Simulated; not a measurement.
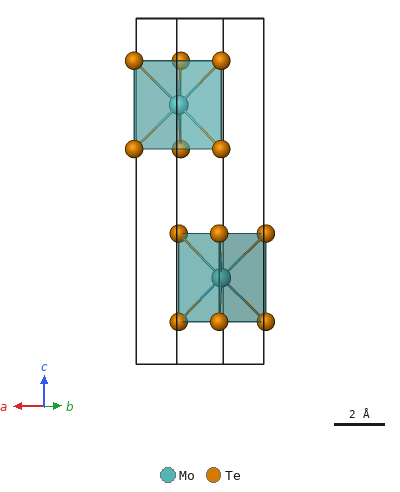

*The structure as given in the input (polyhedral view of the cell of the calculation, seen at an oblique angle; polyhedra are completed across the faces of the cell). An atom can appear more than once, as a periodic image.*

# MoTe$_{2}$: band-structure calculation (part 1 of 2)

System: MoTe$_{2}$ (6 atoms in the cell).
Method: DFT, HSE06, plane waves, PAW, no spin polarisation (unnamed code).

The structure was built on a prototype by a generator. The geometry comes from this level: r2scan-rvv10 (a point of a series of strains). It belongs to a series of runs on one base structure; here: uniaxial_z strain -1.0%. Figures and captions count atoms from 1; the log counts them from 0 in places.

**The program's output**
```
Warning: output.stress: scf.convergence.dr2_threshold = 1e-7 eV (the SCF's general default) is looser than the 6e-10 eV advised for a printed stress (1e-10 eV for each atom of the cell: 6). What an SCF threshold leaves in a stress goes as its square root, and in the free energy as the threshold itself, and one threshold admits the most on a small cell: of the crystals measured, under no hybrid functional and no lock of the moments, on runs that ended without the residual-converged pass, on stresses that held no estimate of that error, the worst erred by over 100 MPa in a component at 1e-7 eV an atom and by under 5 at 1e-10. Set scf.convergence.dr2_threshold to 6e-10 eV or tighter. The threshold is an SCF's pass mark: one that does not reach it within its budget of iterations ends unconverged, or closes short of it on a stop that the run arms, and scf.convergence.dr2_threshold's page says what that costs each kind of run
Warning: output.stress: scf.exx.energy_threshold = 1e-6 eV is looser than the 6e-8 eV advised for a stress under a hybrid functional (1e-8 eV for each atom of the cell: 6). Every SCF of the exchange loop can meet its threshold on dr2 while the loop round them stops early: no threshold on dr2 bounds what that leaves in the stress. Set scf.exx.energy_threshold to 6e-8 eV or tighter. The threshold is the loop's pass mark: a loop that does not reach it within its budget of cycles ends unconverged, and scf.exx.energy_threshold's page has the law
scf.n_extra_bands = 5 over 46 filled bands (N_el = 92.0): the run solves 51 bands
Engine: dft, x86_64-unknown-linux-gnu
Pseudopotentials: kind: paw
Pseudopotential: Mo, paw, valence charge 14, recommended cutoff 420 eV (normal), Mo.paw
Pseudopotential: Te, paw, valence charge 16, recommended cutoff 420 eV (normal), Te.paw
Functional definition: HSE06
  parameter a = 0.25
  parameter omega = 0.11/bohr
  exchange = pbe_x - a*pbe_x_sr(omega) + a*exact_x_sr(omega)
  correlation = pbe_c
davidson cushion auto → on  (no smearing: the cushion is to keep the highest requested band from converging to the state above it; pin scf.eigensolver.cushion to override)
Crystal: 6 atoms, lattice volume = 152.500 Å³
Basis set: ecut = 420 eV, 2981 PW (Γ), exchange–correlation on 48×48×192 points (8 copies of the dense FFT grid, shifted against one another)
Bands: 51, of which v1, the nominal top of the filled ones, is band 46 counted from 1 (45 counted from 0)
Symmetry: 24 space group operations
Space group: P63/mmc (ITA 194), of the structure as read, at distance tolerance 5.3e-5 Å
k-points: 14 of 72
Non-local potential: Mo, projectors of the file, l = 0: 3, l = 1: 2, l = 2: 2, l = 3: 1
Non-local potential: Te, projectors of the file, l = 0: 2, l = 1: 2, l = 2: 2, l = 3: 2
PAW form: soft (Blöchl's): semilocal exchange-correlation on the pseudo side does not see the compensation charge
PAW frozen core: Mo, regenerated for the run's functional, and the local potential with it (the file was generated under x = pbe(κ = 0.804, μ = 0.2195149727645171), c = pbe(β = 0.06672455060314922))
PAW frozen core: Te, regenerated for the run's functional, and the local potential with it (the file was generated under x = pbe(κ = 0.804, μ = 0.2195149727645171), c = pbe(β = 0.06672455060314922))
PAW one-centre angular grid: Mo, 590 points (default); XC on 64 Gauss nodes
PAW one-centre angular grid: Te, 590 points (default); XC on 64 Gauss nodes
Initial density: superposition of atomic densities (neutral atoms: chi_scale 0, normalization atom), corrected by the library's trained network
Initial wavefunctions: pseudopotential atomic-orbital guess
Functional: x = pbe(κ = 0.804, μ = 0.2195149727645171), c = pbe(β = 0.06672455060314922), warm-up for x = pbe(κ = 0.804, μ = 0.2195149727645171) + 0.25 (exact − pbe) at short range (hse, ω = 0.20786987370883472 Å⁻¹), c = pbe(β = 0.06672455060314922); HSE06 as pw.x's `hse` composes it (authors' and Libxc's form: `xc: wpbeh`)
SCF iter   1: F=—  HF=-37833.413787 eV  |F-HF|=—  |Δ(HF+E_count)|=         —  Δρ=4.32e-3  dr2=1.33e-2  ethr=1.77e-3  ⟨swp⟩=5.3  Hψ=2913  notcnv=0
preconditioner: auto → none  [insulator: Δε(μ)=0.837 eV  Ē_g=6.243 eV  n_scr=52 (ndim 8)  ℏωp=18.0 eV  f_vac=0.024]
SCF iter   2: F=—  HF=-37833.429846 eV  |F-HF|=—  |Δ(HF+E_count)|=   1.61e-2  Δρ=3.82e-3  dr2=6.12e-2  ethr=1.45e-5  ⟨swp⟩=4.6  Hψ=2246  notcnv=0
SCF iter   3: F=—  HF=-37833.426596 eV  |F-HF|=—  |Δ(HF+E_count)|=   3.25e-3  Δρ=2.55e-3  dr2=2.15e-2  ethr=1.45e-5  ⟨swp⟩=4.0  Hψ=1880  notcnv=0
SCF iter   4: F=—  HF=-37833.426561 eV  |F-HF|=—  |Δ(HF+E_count)|=   3.47e-5  Δρ=9.97e-4  dr2=3.19e-3  ethr=1.45e-5  ⟨swp⟩=2.4  Hψ=1588  notcnv=0
iter 5 solved again at ethr=9.91e-8 eV; its pass at ethr=3.47e-6 eV (dr2=9.12e-5 eV) is discarded
SCF iter   5: F=—  HF=-37833.426659 eV  |F-HF|=—  |Δ(HF+E_count)|=   9.72e-5  Δρ=1.95e-4  dr2=8.37e-5  ethr=9.91e-8  ⟨swp⟩=3.2  Hψ=3326  notcnv=0
SCF iter   6: F=-37833.426675 eV  HF=-37833.426675 eV  |F-HF|=5.68e-7  |Δ(HF+E_count)|=   1.60e-5  Δρ=2.80e-5  dr2=9.34e-7  ethr=9.10e-8  ⟨swp⟩=3.0  Hψ=1697  notcnv=0
SCF 1 stopped early in 6 iterations: F = -37833.426675 eV  dr2 = 9.34e-7
  greatest PAW one-centre occupation: 0.998 electrons in one spin orbital (limit 2), on the Mo atom at site 1 (counted from 0), in its partial waves of l = 0
Initial density: handed on by an earlier stage of this run
Initial wavefunctions: those handed on with the density
Functional: x = pbe(κ = 0.804, μ = 0.2195149727645171) + 0.25 (exact − pbe) at short range (hse, ω = 0.20786987370883472 Å⁻¹), c = pbe(β = 0.06672455060314922); HSE06 as pw.x's `hse` composes it (authors' and Libxc's form: `xc: wpbeh`)
Exchange kernel: α = 0.2500, screened, ω = 0.2079 Å⁻¹, Wigner–Seitz truncation, v(0) = 1046.1637 eV·Å³, q-mesh 6×6×2, nearest image of the exchange supercell L = 21.25 Å, pair-density grid 15×15×60, without the augmentation charges, whose exchange is taken in its separable form by FFT convolution over the k-point mesh (sized by the pseudopotential files, 24×24×96 at the most), smooth part of the exact exchange by density-matrix convolution in up to 5.15 GiB of GPU memory as planned if the GPU has room (build and FFT work areas not counted)
Frozen-core exchange: fock
SCF iter   1: F=—  HF=-37855.151939 eV  |F-HF|=—  |Δ(HF+E_count)|=         —  Δρ=9.65e-3  dr2=3.13e-1  ethr=1.02e-8  ⟨swp⟩=9.2  Hψ=4609  notcnv=0
preconditioner: auto → none  [insulator: Δε(μ)=1.198 eV  Ē_g=7.361 eV  n_scr=52 (ndim 8)  ℏωp=18.0 eV  f_vac=0.023]
SCF iter   2: F=—  HF=-37855.284589 eV  |F-HF|=—  |Δ(HF+E_count)|=   1.33e-1  Δρ=1.50e-2  dr2=1.34e0  ethr=1.02e-8  ⟨swp⟩=8.2  Hψ=4626  notcnv=0  recentre
SCF iter   3: F=—  HF=-37855.103114 eV  |F-HF|=—  |Δ(HF+E_count)|=   1.81e-1  Δρ=3.27e-3  dr2=2.58e-2  ethr=1.02e-8  ⟨swp⟩=8.4  Hψ=4576  notcnv=0
SCF iter   4: F=—  HF=-37855.116939 eV  |F-HF|=—  |Δ(HF+E_count)|=   1.38e-2  Δρ=1.87e-3  dr2=8.18e-3  ethr=1.02e-8  ⟨swp⟩=5.8  Hψ=3452  notcnv=0
SCF iter   5: F=—  HF=-37855.115388 eV  |F-HF|=—  |Δ(HF+E_count)|=   1.55e-3  Δρ=5.24e-4  dr2=3.98e-4  ethr=1.02e-8  ⟨swp⟩=5.7  Hψ=3138  notcnv=0
SCF iter   6: F=—  HF=-37855.116532 eV  |F-HF|=—  |Δ(HF+E_count)|=   1.14e-3  Δρ=4.39e-4  dr2=8.51e-4  ethr=1.02e-8  ⟨swp⟩=5.0  Hψ=2672  notcnv=0
SCF iter   7: F=-37855.116405 eV  HF=-37855.116405 eV  |F-HF|=2.80e-7  |Δ(HF+E_count)|=   1.27e-4  Δρ=3.26e-5  dr2=4.91e-6  ethr=1.02e-8  ⟨swp⟩=4.7  Hψ=2256  notcnv=0
SCF 2 stopped early in 7 iterations: F = -37855.116405 eV  dr2 = 4.91e-6
  Residual-converged pass: ⟨swp⟩=4.0  Hψ=2304  notcnv=0  max |occ|·‖R‖ = 6.4e-6 eV (tolerance 6.7e-6 eV)  dr2=4.91e-6  dr2_onsite=1.27e-7  max |Δocc| = 0.0e0
hybrid outer 1: dexx = +2.278e-2 eV, tail = 2.31e-4 eV
Exchange kernel: α = 0.2500, screened, ω = 0.2079 Å⁻¹, Wigner–Seitz truncation, v(0) = 1046.1637 eV·Å³, q-mesh 6×6×2, nearest image of the exchange supercell L = 21.25 Å, pair-density grid 15×15×60, without the augmentation charges, whose exchange is taken in its separable form by FFT convolution over the k-point mesh (sized by the pseudopotential files, 24×24×96 at the most), smooth part of the exact exchange by density-matrix convolution in up to 5.15 GiB of GPU memory as planned if the GPU has room (build and FFT work areas not counted)
Frozen-core exchange: fock
SCF iter   1: F=—  HF=-37855.116550 eV  |F-HF|=—  |Δ(HF+E_count)|=         —  Δρ=6.24e-5  dr2=1.23e-5  ethr=1.26e-6  ⟨swp⟩=2.1  Hψ=1584  notcnv=0
preconditioner: auto → none  [insulator: Δε(μ)=1.251 eV  Ē_g=7.269 eV  n_scr=52 (ndim 8)  ℏωp=18.0 eV  f_vac=0.023]
SCF iter   2: F=—  HF=-37855.116548 eV  |F-HF|=—  |Δ(HF+E_count)|=   1.29e-6  Δρ=2.26e-5  dr2=7.80e-7  ethr=1.09e-8  ⟨swp⟩=3.7  Hψ=2180  notcnv=0
SCF iter   3: F=—  HF=-37855.116553 eV  |F-HF|=—  |Δ(HF+E_count)|=   4.27e-6  Δρ=1.43e-5  dr2=4.55e-7  ethr=3.17e-10  ⟨swp⟩=4.6  Hψ=2239  notcnv=0
SCF iter   4: F=—  HF=-37855.116553 eV  |F-HF|=—  |Δ(HF+E_count)|=   1.04e-7  Δρ=2.41e-6  dr2=7.87e-8  ethr=3.17e-10  ⟨swp⟩=3.0  Hψ=1847  notcnv=0
SCF iter   5: F=—  HF=-37855.116553 eV  |F-HF|=—  |Δ(HF+E_count)|=   4.33e-7  Δρ=3.52e-6  dr2=2.74e-8  ethr=3.44e-12  ⟨swp⟩=5.6  Hψ=2663  notcnv=0
SCF iter   6: F=—  HF=-37855.116553 eV  |F-HF|=—  |Δ(HF+E_count)|=   6.16e-9  Δρ=4.44e-7  dr2=1.42e-8  ethr=3.44e-12  ⟨swp⟩=4.0  Hψ=2094  notcnv=0
SCF iter   7: F=—  HF=-37855.116553 eV  |F-HF|=—  |Δ(HF+E_count)|=   5.61e-8  Δρ=1.23e-6  dr2=3.48e-9  ethr=1.91e-12 (applied; sched 1.00e-12)  ⟨swp⟩=5.5  Hψ=2123  notcnv=0
SCF iter   8: F=-37855.116553 eV  HF=-37855.116553 eV  |F-HF|=1.03e-9  |Δ(HF+E_count)|=   7.45e-9  Δρ=6.44e-7  dr2=1.24e-9  ethr=1.77e-12 (applied; sched 1.00e-12)  ⟨swp⟩=5.1  Hψ=1928  notcnv=0
SCF 3 converged in 8 iterations: F = -37855.116553 eV  dr2 = 1.24e-9
  Residual-converged pass: ⟨swp⟩=3.0  Hψ=1589  notcnv=0  max |occ|·‖R‖ = 7.5e-7 eV (tolerance 7.7e-7 eV)  dr2=1.24e-9  dr2_onsite=2.16e-11  max |Δocc| = 0.0e0
```

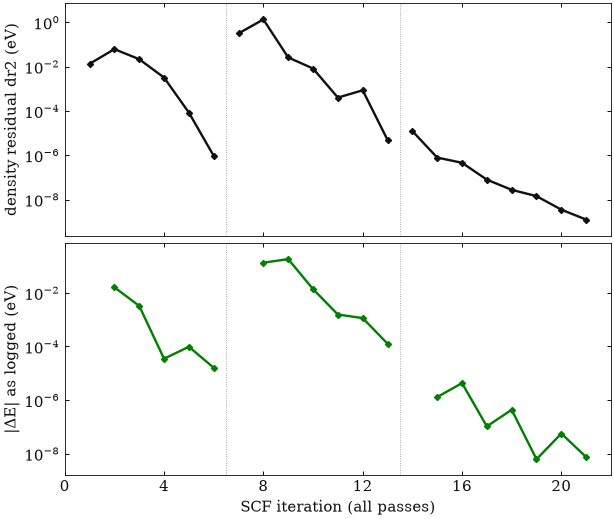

*Convergence of the self-consistent field: density residual dr2 and size of the energy change against the SCF iteration. The run starts with a semilocal functional; after that each stretch between dotted lines is one SCF of the hybrid functional between two exact rebuilds of the exchange operator by the outer loop. Early passes are stopped at a loose threshold.*

The passes take 6, 7 and 8 iterations.

```
hybrid outer 2: dexx = +7.403e-6 eV, tail = 4.88e-8 eV, Δε = 1.49e-3 eV (about 4.38e-5 eV left of the loop's levels), ΔF = 1.70e-3 eV/Å (tail 6.01e-4)
NSCF: frozen V_eff on 7 k-points
hybrid SCF converged: 2 outer / 15 inner (+6 warm-up), last move |dexx| = 7.40e-6 eV, tail = 4.88e-8 eV
Stability not checked: this state was not tested for a lower state beside it, because the functional holds exact exchange (a hybrid, or Hartree-Fock), whose exchange loop this test does not read (fock_operator; see scf.lower_state_search)
Free energy (F): -37855.116554 eV
Frozen-core exchange: fock
Harris-Foulkes:  -37855.116554 eV  (|F-HF|=1.03e-9)
Internal energy: -37855.116554 eV  (E = F + TS)
E sigma→0 (E₀):  -37855.116554 eV
Fermi energy:    11.881921 eV
--- Per-component energies (eV) ---
  E_band       = -1367.090365
  E_kinetic    = 1604.278097
  E_local      = -7558.090697  (includes V_loc(G=0)·N_el)
  E_nonlocal   = -961.976045
  E_hartree    = 4211.586194
  E_xc         = -695.815704
  E_vxc        = -700.579307  (∫ρ·V_xc dr)
  E_exx        = -264.626435  (= α·E_x^exact, valence–valence)
  E_paw        = -24979.460614  (= ΣΔE_a)
  E_vpaw       = -1644.643297  (= ΣTr[D̂ρ^β])
  E_aug_tail   = -0.000625  (compensation charges beyond the density's cutoff)
  E_ewald      = -9209.409400
  E_core_change = -1.601326  (= ΣΔE_core)
  E_smearing   = -0.000000  (= −TS)
  E_closure    = 0.000000  (closes the sum)
  Σ components = -37855.116554   (vs F -37855.116554, Δ=0.00e0)
--- Forces (eV/Å), atoms counted from 1 ---
  atom   1  Mo    -0.00000000     0.00000000     0.00000000
  atom   2  Mo     0.00000000    -0.00000000     0.00000000
  atom   3  Te     0.00000000    -0.00000000    -0.29671996
  atom   4  Te     0.00000000    -0.00000000     0.29671996
  atom   5  Te    -0.00000000     0.00000000    -0.29671996
  atom   6  Te    -0.00000000     0.00000000     0.29671996
  max |Σ_I F_I| component: 1.27e-17 eV/Å
--- Stress (GPa, compression-positive) ---
       -1.723633       0.000000       0.000000
        0.000000      -1.723633       0.000000
        0.000000       0.000000      -0.721988
  P = ⅓ Tr σ = -1.3898 GPa (-13.898 kbar)
--- Band table (eV; the first three rows and the last of 14) ---
  k-point 0: bands = ["-53.0164", "-53.0164", "-27.3642", "-27.3642", "-27.3638", "-27.3638", "-27.3497", "-27.3497", "-27.3495", "-27.3495", "-27.2889", "-27.2889", "-27.2873", "-27.2873", "-27.2746", "-27.2746", "-27.2732", "-27.2732", "-27.2622", "-27.2608", "-27.2513", "-27.2499", "-25.7659", "-25.7659", "-25.6027", "-25.6027", "-25.6027", "-25.6027", "-2.4428", "-2.1176", "-1.4419", "-0.9155", "5.3431", "6.7138", "8.5017", "9.6572", "9.6572", "9.6746", "9.6746", "10.6127", "10.6127", "10.6522", "10.6522", "10.7606", "11.4098", "11.8819", "15.2809", "15.2809", "15.4102", "15.4102", "15.5487"]
  k-point 1: bands = ["-53.0164", "-53.0164", "-27.3640", "-27.3640", "-27.3640", "-27.3640", "-27.3496", "-27.3496", "-27.3496", "-27.3496", "-27.2881", "-27.2881", "-27.2881", "-27.2881", "-27.2739", "-27.2739", "-27.2739", "-27.2739", "-27.2615", "-27.2615", "-27.2505", "-27.2505", "-25.7659", "-25.7659", "-25.6027", "-25.6027", "-25.6027", "-25.6027", "-2.3143", "-2.3143", "-1.1484", "-1.1484", "5.8809", "5.8809", "9.6429", "9.6429", "9.6658", "9.6658", "9.6658", "9.6658", "10.6326", "10.6326", "10.6326", "10.6326", "11.7657", "11.7657", "15.3196", "15.3196", "15.3196", "15.3196", "15.7088"]
  k-point 2: bands = ["-53.0135", "-53.0135", "-27.3610", "-27.3606", "-27.3580", "-27.3577", "-27.3554", "-27.3551", "-27.3442", "-27.3440", "-27.2915", "-27.2899", "-27.2899", "-27.2888", "-27.2830", "-27.2817", "-27.2754", "-27.2738", "-27.2595", "-27.2585", "-27.2481", "-27.2469", "-25.7447", "-25.7446", "-25.6482", "-25.6482", "-25.6115", "-25.6115", "-2.0227", "-1.7039", "-1.1380", "-0.6517", "5.7992", "7.1307", "8.2332", "8.7758", "8.8544", "9.4761", "9.9975", "10.0413", "10.0975", "10.1607", "10.4373", "10.8002", "11.3723", "11.4622", "14.1671", "14.4381", "14.4938", "14.7173", "14.7477"]
  k-point 13: bands = ["-53.0032", "-53.0032", "-27.3729", "-27.3729", "-27.3451", "-27.3451", "-27.3373", "-27.3373", "-27.3362", "-27.3362", "-27.3128", "-27.3128", "-27.2960", "-27.2960", "-27.2807", "-27.2807", "-27.2803", "-27.2803", "-27.2547", "-27.2547", "-27.2373", "-27.2373", "-25.7447", "-25.7447", "-25.7023", "-25.7023", "-25.6719", "-25.6719", "0.2819", "0.2819", "0.5390", "0.5390", "6.5463", "6.5463", "6.6755", "6.6755", "7.4247", "7.4247", "7.8373", "7.8373", "8.7528", "8.7528", "9.6028", "9.6028", "11.6521", "11.6521", "13.1876", "13.1876", "14.0260", "14.0260", "14.8127"]
```

Time and hardware: the HSE06 single point behind this (6 atoms in its input) took 66 s of wall time on one NVIDIA H100 GPU, with 2 threads of AMD EPYC 7R13 (Zen 3). The host was shared, so the time is rough. The unnamed code was a development build.
